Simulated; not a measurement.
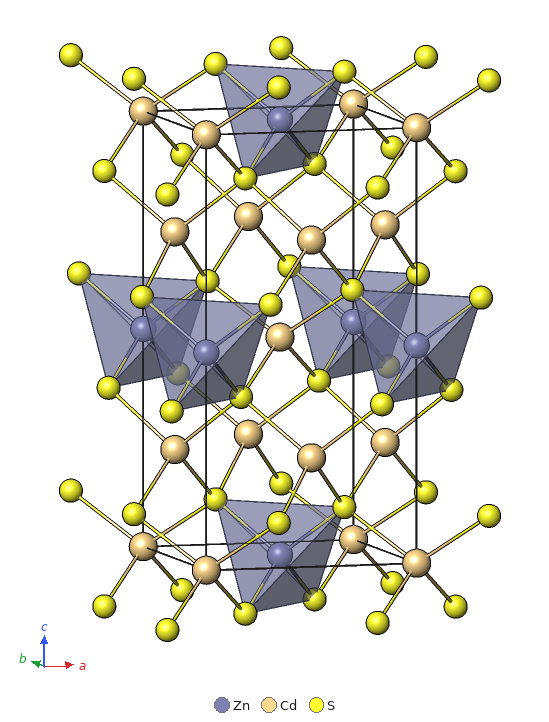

This polyhedral model is shown slightly off an axis. The frame is the conventional unit cell; atoms at its boundary are shown with their periodic copies. Some atoms of the next cells are drawn as well. Cell: a = 5.81 Å, b = 5.81 Å, c = 11.58 Å, α = 90.00°, β = 90.00°, γ = 90.00°.

It goes back to a structure type filled with these elements by a generator (whether the compound takes this form wasn't checked). Earlier steps of the study, as a rule a relaxation of our own, may have changed the cell and positions, so they can lie some per cent off the listed ones. The program was used for an electronic-structure calculation on it.

Question: What can be read from this drawing?

Answer: The material is ZnCd$_{3}$S$_{4}$. It belongs to space group I-42m (No. 121) and has a body-centred tetragonal lattice. The cell comprises 2 formula units: 2 Zn, 6 Cd, 8 S. The polyhedra are ZnS4 tetrahedra; they share no atoms with one another. The Zn atoms are each bonded to four S in a tetrahedral arrangement at about 2.4 Å. Around each Cd lie four S in a distorted tetrahedral arrangement at about 2.6 Å. The S atoms are each bonded to three Cd and one Zn in a distorted tetrahedral arrangement (about 2.6 Å to Cd, 2.4 Å to Zn). The bonds build a three-dimensional framework.

All computed values are from DFT PBE, scalar-relativistic, plane waves, PAW. Settings: plane waves to 420 eV, k-points about 0.19 Å⁻¹ apart, Gaussian smearing of 0.02 eV, no spin polarisation.

Question: Is it conducting or gapped at this level?

Answer: A semiconductor at this level, with a gap of 1.20 eV, direct.

Question: What are the atomic charges by Bader's partition?

Answer: Zn +0.89 e; Cd +0.85 e; S -0.86 e.

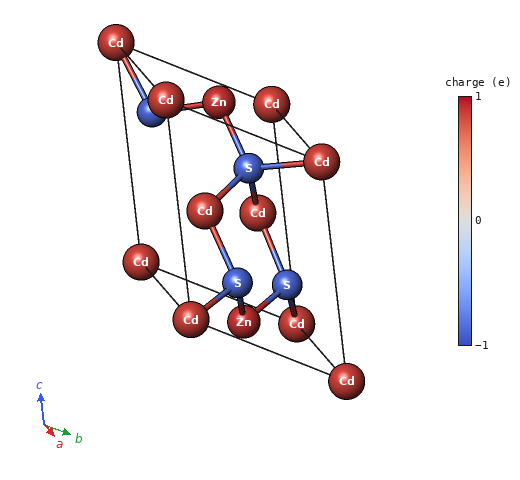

The atoms coloured by those charges. The run's cell of 8 atoms is drawn in a reduced setting, so axes and origin can differ from the first picture.

Question: Is this the optimised geometry for these settings?

Answer: Yes. The largest force is 0.01 eV/Å. The pressure is 0.0 GPa, close to zero.

Time and hardware: the PBE single point behind this (8 atoms in its input) took 96 s (wall time) on 4 threads of Intel Xeon Platinum 8259CL (Skylake/Cascade Lake), with a peak memory of 1.7 GiB. Command: `dft run input.yaml --threads 4 --pin off --max-ram 8192MiB --backend cpu --events-out ev --progress --plain --runs-dir out`. The host was shared, and the program was a development build.
